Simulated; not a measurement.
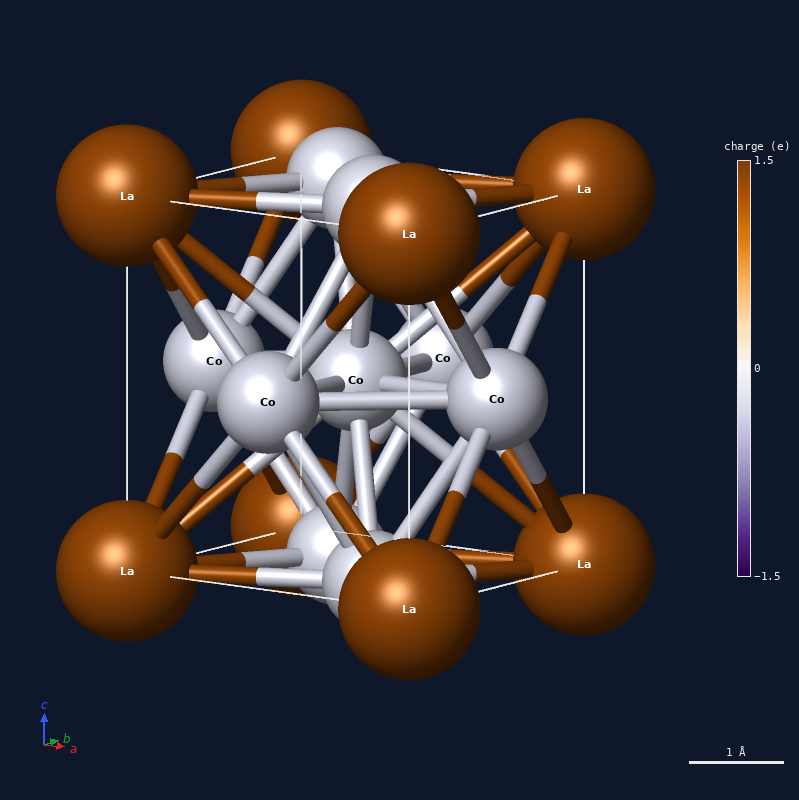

The figure gives a ball-and-stick picture of the atoms, viewed slightly off an axis. The edges of the simulation cell are marked. The atoms of this LaCo$_{5}$ cell are coloured by their Bader charge.

The numbers come from DFT, PAW plane waves, r2SCAN, using plane waves to 500 eV, the zone sampled with 8×8×8 points, Fermi-Dirac smearing of 0.1 eV, no spin polarisation (a spin-restricted run, not always the ground state).

> Summarise the charge transfer.

Most positive: La; most negative: Co. Charges: about La +1.4 e; Co -0.3 e.

What is drawn is a generated cell, made by putting these elements into a known structure type (the compound may or may not exist in this form); it hasn't been relaxed. It went into a calculation with the program.

At this level of theory the cell isn't at rest (stretched, at -6 GPa), so its distances can differ from those at equilibrium, the more so the softer the solid.

Time and hardware: the run behind this (6 atoms in its input) took 60 s of wall time on one thread (processor not recorded). The program was a development build.
